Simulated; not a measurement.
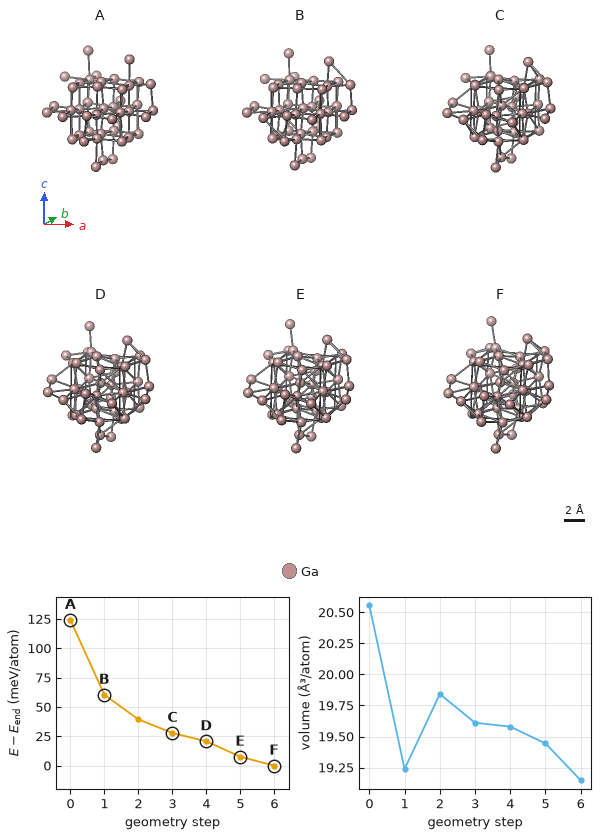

Frames of a relaxation of a crystal of Ga (a generated structure, set up in P1) (coarse preliminary run), marked on the history of the run. A ball-and-stick model of the cell of the calculation, reduced to other axes, seen slightly off an axis. Lengths and directions refer to the drawn axes.

The calculation used DFT PBE, scalar-relativistic, plane waves, PAW.

Input
```yaml
crystal:
  lattice:
    - [5.4680085132, -0.0375687542, -0.08027427]
    - [-0.0375687542, 5.4634854829, 0.016108949]
    - [-0.0803053208, 0.01611518, 5.5059927411]
  atoms:
    - { symbol: Ga, position: [0.0089211989, 0.0344033357, -0.021904741] }
    - { symbol: Ga, position: [-0.0088403849, -0.0045644555, 0.5339373531] }
    - { symbol: Ga, position: [-0.0045042381, 0.5280485929, 0.0131116389] }
    - { symbol: Ga, position: [-0.0048594895, 0.5119562555, 0.4685652051] }
    - { symbol: Ga, position: [0.4605152163, 0.9875192924, -0.0280952611] }
    - { symbol: Ga, position: [0.4790843218, 0.9954797059, 0.4776993348] }
    - { symbol: Ga, position: [0.5309898074, 0.4457819764, 0.030756641] }
    - { symbol: Ga, position: [0.5386935681, 0.5013752966, 0.5259298292] }
basis:
  ecutwfc: 420
kpoints:
  mp_grid: { grid: [4, 4, 4] }
hamiltonian:
  xc: pbe
scf:
  occupations: { method: gaussian, width: 0.2 }
  lower_state_search: "off"
output:
  forces: true
  stress: true
  eigenvalues: true
relax:
  adjacent_minimum: "off"
  f_tol: 0.025
  max_steps: 60
  cell: { stress_tol: 0.25 }
```

Launched with:
```bash
dft run input.yaml --threads 1 --pin off --max-ram 2048MiB --backend cpu --events-out ev --progress --plain --runs-dir out
```

Question: Describe the path.

Answer: The run was cut off at its time limit before it had confirmed the relaxation, so the last structure need not be the relaxed one. After 6 geometry steps the energy has fallen by 124 meV per atom. Largest force component: 1.1 eV/Å at the start, 0.12 eV/Å at the end. The pressure goes from 1.07 to 0.29 GPa. The atom that moves furthest relative to the cell is Ga1 (0.82 Å along [1 0 1]). Cell: a 5.464 → 5.415 Å (−0.9 %), b 5.469 → 5.376 Å (−1.7 %), c 5.507 → 5.469 Å (−0.7 %), α 88.3° → 74.3°, β 89.7° → 91.8°, γ 89.2° → 90.3°. Volume −6.8 %. Some distances before and after: Ga3–Ga5 3.882 → 2.898 Å, Ga1–Ga4 3.770 → 2.813 Å, Ga1–Ga6 3.717 → 2.848 Å, Ga1–Ga5 2.488 → 3.323 Å. Among the angles between lasting bonds that change: Ga2–Ga6–Ga5 96.2° → 128.7°, Ga1–Ga3–Ga4 92.5° → 60.2°, Ga1–Ga5–Ga7 86.8° → 118.8°. The space group stays P1 (No. 1). The run took 6.9 min on 1 thread of Arm Neoverse V1, on a shared host, peak memory 0.57 GiB. From step 0 to 1: Ga4 moves most (0.15 Å), volume −6.4 %, energy −63.8 meV per atom. From step 1 to 3: Ga5 moves most (0.38 Å), volume +1.9 %, energy −32.5 meV per atom. From step 3 to 4: Ga5 moves most (0.19 Å), volume −0.2 %, energy −7.1 meV per atom. From step 4 to 5: Ga1 moves most (0.19 Å), volume −0.7 %, energy −13.1 meV per atom. From step 5 to 6: Ga1 moves most (0.18 Å), volume −1.5 %, energy −7.6 meV per atom.

```tsv
step	E − E(0), meV/atom	largest force component, eV/Å	pressure, GPa	volume, Å³/atom
0	0.00	1.1081	1.07	20.555
1	-63.75	0.4578	2.65	19.238
2	-84.70	0.1193	0.35	19.842
3	-96.24	0.0617	0.22	19.611
4	-103.39	0.2185	0.02	19.580
5	-116.51	0.0988	-0.13	19.445
6	-124.13	0.1209	0.29	19.148
```
